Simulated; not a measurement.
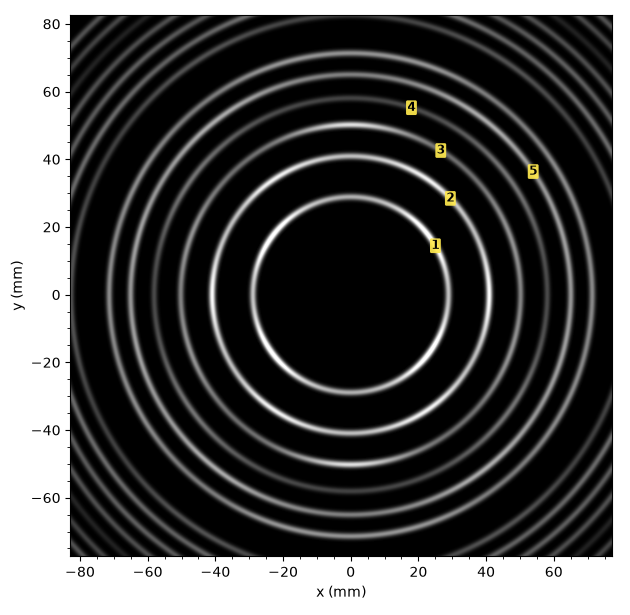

Simulated X-ray powder rings on a flat area detector normal to the beam: λ = 0.2066 Å, sample-to-detector distance 440 mm, axes in mm from the beam centre, for a sample with fibre texture (March–Dollase model, fibre axis vertical in the picture). Kinematic intensities with B = 0.5 Å² for all atoms, without absorption; brightness goes as intensity to the power 0.5, clipped at the top. Reflections closer than the ring width show as one ring.

The sample is Te, space group Pm-3m, a = 3.151 Å, b = 3.151 Å, c = 3.151 Å, α = 90.00°, β = 90.00°, γ = 90.00°. It is based on the end point of a relaxation with DFT, PBEsol, plane waves (420 eV) with PAW, scalar-relativistic; the starting structure was generated, so it need not be a known form of this composition.

Question: Index rings 1 to 5.

Answer:
```csv
ring,radius,2θ (°),d (Å),hkl
1,28.9 mm,3.76,3.15,100
2,40.9 mm,5.31,2.23,110
3,50.2 mm,6.51,1.819,111
4,58.1 mm,7.52,1.575,200
5,65.0 mm,8.41,1.409,210
```

Question: Which lattice planes lie preferentially normal to the fibre axis?

Answer: The (1 1 1) planes: ring 3 is concentrated at the top and bottom of the pattern (March parameter 0.45).

The PBEsol relaxation behind this took 2.4 s on 2 threads of Arm Neoverse V1. Command: `dft run input.yaml --threads 2 --pin off --max-ram 5120MiB --backend cpu --events-out ev --progress --plain --runs-dir out`. The host was shared, so the time is rough. The program was a development build.
